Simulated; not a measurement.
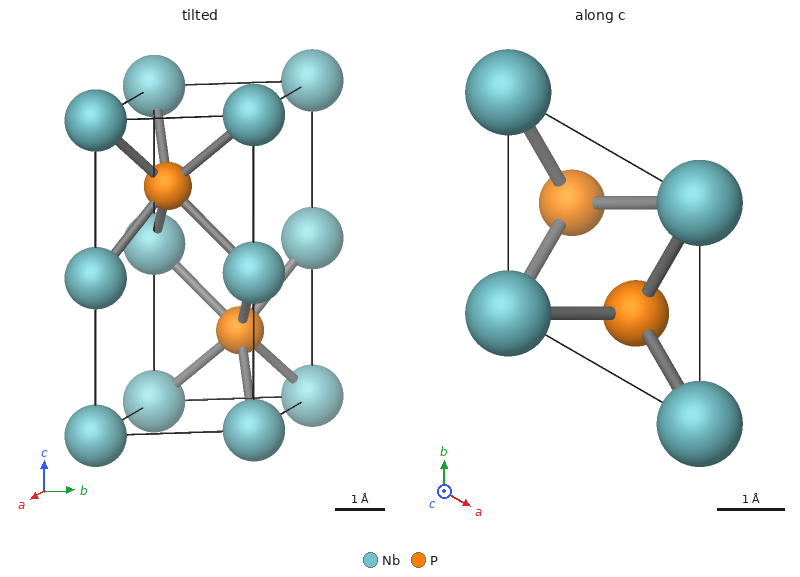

An orthographic ball-and-stick view of the structure, slightly off an axis and along the c axis. Lines trace the edges of the conventional unit cell.

NbP, nickel arsenide (NiAs) type, space group P6_3/mmc (No. 194), a = 3.316 Å, b = 3.316 Å, c = 6.716 Å, α = 90.00°, β = 90.00°, γ = 120.00°. Starting structure: a structure type filled with these elements by a generator (whether the compound takes this form wasn't checked). Earlier steps of the study, as a rule a relaxation of our own, may have changed the cell and positions, so they can lie some per cent off the listed ones. The program was used for an electronic-structure calculation on it.

This one geometry was computed with an electronic-structure code (DFT, plane waves, PAW) at four levels of theory: r2SCAN, LDA, PBE with spin-orbit coupling and PBEsol.

Question: Which level gives the highest pressure at this volume, and what does that say about its equilibrium volume?

Answer: Highest: PBE with spin-orbit coupling (0.0 GPa), which points to the largest equilibrium volume. Lowest, with the smallest volume: LDA (-8.4 GPa). Levels within 0.5 GPa of each other can't be told apart.

Question: How does the band gap change with the level of theory?

Answer: All levels give a metal.

Question: Collect the results in a table.

Answer:
| level | cutoff (eV) | k-mesh of the run's cell | gap (eV) | pressure (GPa) |
| --- | --- | --- | --- | --- |
| r2SCAN | 500 | 10×10×8 | metal | -0.6 |
| LDA | 420 | 10×10×8 | metal | -8.4 |
| PBE with spin-orbit coupling | 420 | 10×10×8 | metal | 0.0 |
| PBEsol | 420 | 10×10×8 | metal | -5.4 |

Gaps are taken on the k-mesh, the band path or extra points of each run.

Wall time of the runs with 4 atoms in the input: LDA single point, 2.6 s; PBEsol single point, 2.8 s; r2SCAN single point, 7.9 s; PBE single point with spin-orbit coupling, 26 s. They ran on 2 threads of Arm Neoverse V2. Launch command: `dft run input.yaml --threads 2 --pin off --max-ram 2662MiB --backend cpu --events-out ev --progress --plain --runs-dir out`. Each time covers all that its run computed. The hosts were shared with other jobs. The program was a development build.
